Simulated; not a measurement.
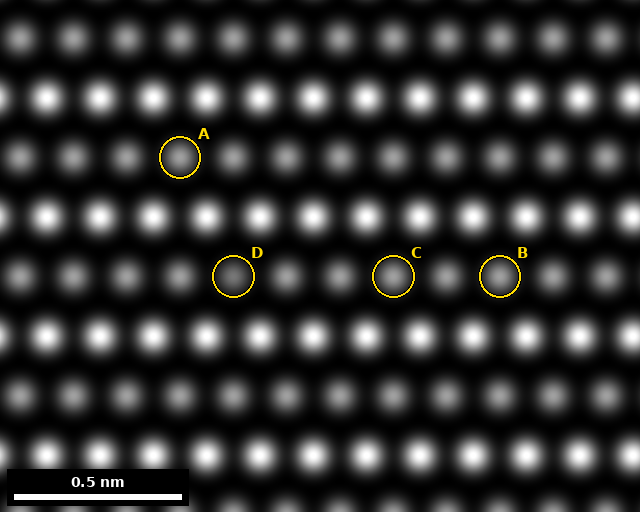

Z-contrast image of YZn (Pm-3m, No. 221) along [210]. The image is simulated as a sum over atoms of Z^1.8, blurred by a 0.80 Å probe (no channelling).

The sample is 4 repeats (31.9 Å) thick. One point defect was put into the perfect crystal, without relaxing the atoms around it. Brightness is counted from the darkest point of the image. Host structure: the end point of a relaxation with DFT, PAW plane waves, r2scan; the starting structure was generated, so it need not be a known form of this composition.

**Which ringed column holds the defect, and does it scatter more or less than its equals?**

D; it scatters less. The column holds 4 atoms (Zn) through the sample, and one Zn atom is missing, so its peak drops to about 75 % of that of its equals.

Cost: the run behind this (2 atoms in its input) needed 24 s of wall time on 2 threads of Arm Neoverse V1, with a peak memory of 0.46 GiB. The host was shared, so the time is rough. The program was a development build.
